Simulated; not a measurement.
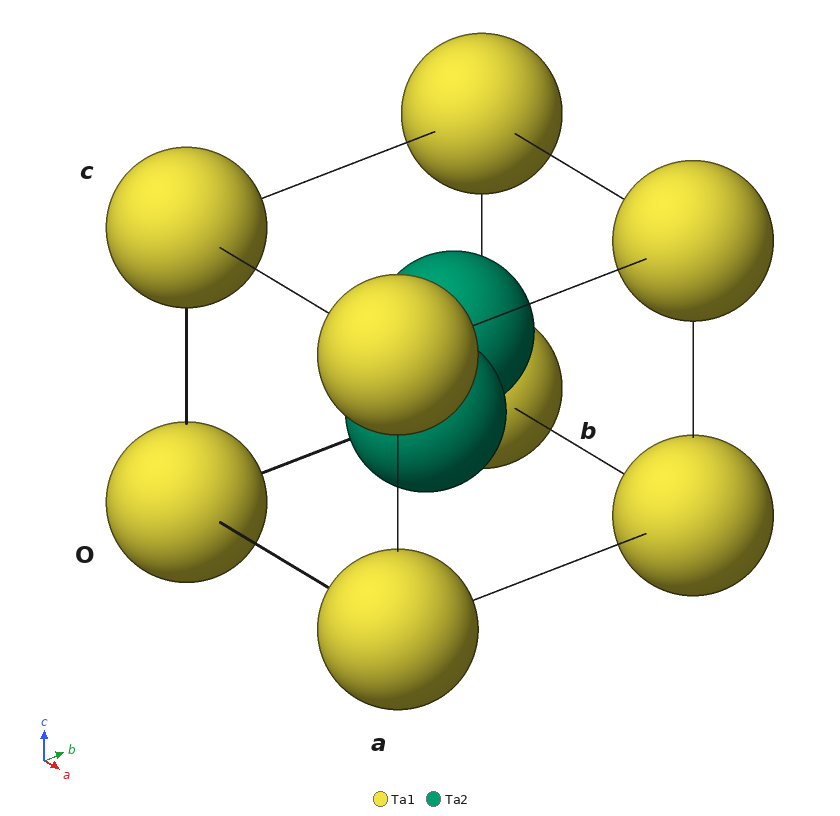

For Ta, the input geometry of an electronic-structure calculation (not necessarily at equilibrium); the starting structure was generated, so it need not be a known form of this composition: one unit cell; atoms that symmetry makes equivalent share a colour (atoms on faces, edges and corners are repeated). Symmetry computed with spglib at a tolerance of 0.002 Å; standard conventional cell.

a = 4.864 Å, b = 4.864 Å, c = 2.731 Å, α = 90.00°, β = 90.00°, γ = 120.00°; space group P6/mmm, No. 191.

One atom of each site: Ta1 (0, 0, 0); Ta2 (1/3, 2/3, 1/2).

### Give the multiplicity, Wyckoff letter and site symmetry of each site.

```tsv
site	Wyckoff	symmetry
Ta1	1a	6/mmm
Ta2	2d	-6m2
```

### How many free positional parameters does the structure have?

0: Ta1 0, Ta2 0.

Timing: the run behind this (3 atoms in its input) took 15 s of wall time on one thread of Intel Xeon Platinum 8259CL (Skylake/Cascade Lake). The host was shared, and the program was a development build.
